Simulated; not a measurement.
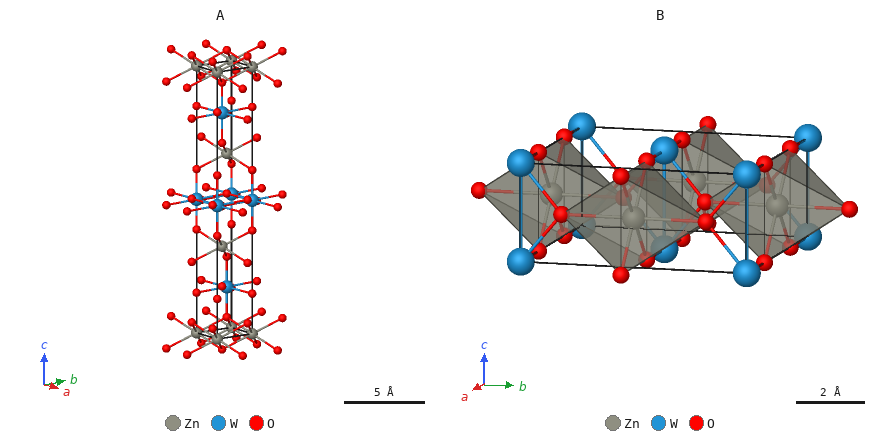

Two structures of ZnWO4, each relaxed to rest (conventional cells in solid outline, small ones repeated, not to one scale). Method: DFT, PBEsol, plane waves, PAW, without spin polarisation.

Name structures A and B.

A: 18 atoms a cell on a rhombohedral (trigonal R) lattice, R-3m. B: 12 atoms a cell on a base-centred orthorhombic lattice, Cmmm.

Which is the more stable form at this level of theory?

B is lower, by 193 meV/atom at this level of theory (energies at zero smearing). Volumes: A 10.1, B 11.2 Å³/atom.

One or both may be structure types tried for this composition rather than known phases.

Of two timed runs behind this (PBEsol relaxation), the shorter took 16 s of wall time and the longer 44 s, on 2 threads of Arm Neoverse V1 or Intel Xeon 6975P-C (Granite Rapids). Shared hosts; development build.
